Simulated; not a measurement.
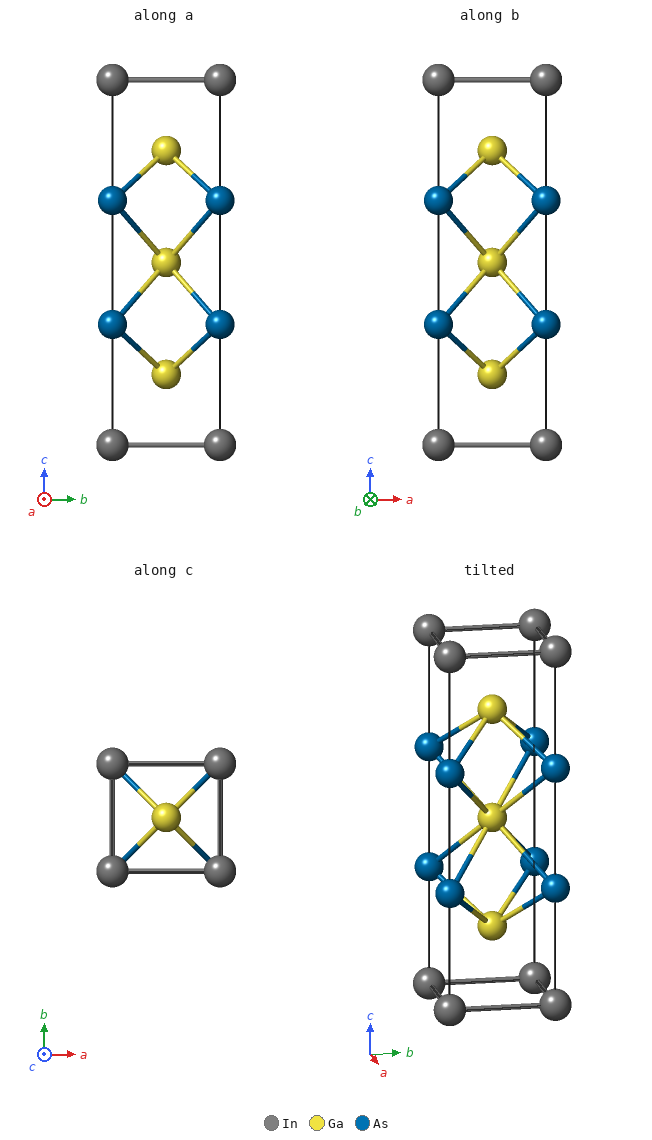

This ball-and-stick model is shown along the a axis, along the b axis, along the c axis and slightly off an axis. Atoms at the boundary of the conventional unit cell (the box) are drawn once for each face, edge or corner they touch.

Lattice parameters: a = 3.328 Å, b = 3.328 Å, c = 11.298 Å, α = 90.00°, β = 90.00°, γ = 90.00°.

> Give the atomic positions as a table of Wyckoff sites, with free fractional coordinates to two decimals.

Space group P4/mmm (No. 123).
```json
{"atom": "In", "site": "1a", "x": "0.00", "y": "0.00", "z": "0.00"}
{"atom": "Ga", "site": "2h", "x": "0.50", "y": "0.50", "z": "0.19"}
{"atom": "Ga", "site": "1d", "x": "0.50", "y": "0.50", "z": "0.50"}
{"atom": "As", "site": "2g", "x": "0.00", "y": "0.00", "z": "0.33"}
```

The cell started as a structure type filled with these elements by a generator (whether the compound takes this form wasn't checked). Earlier steps of the study, as a rule a relaxation of our own, may have changed the cell and positions, so they can lie some per cent off the listed ones. An electronic-structure calculation with the program was run on it.

Cost: the PBE single point behind this (6 atoms in its input) needed 4.4 min of wall time on one thread of Intel Xeon at 2.5 GHz (Skylake/Cascade Lake), with a peak memory of 0.86 GiB. The host was shared with other jobs. The program was a development build.
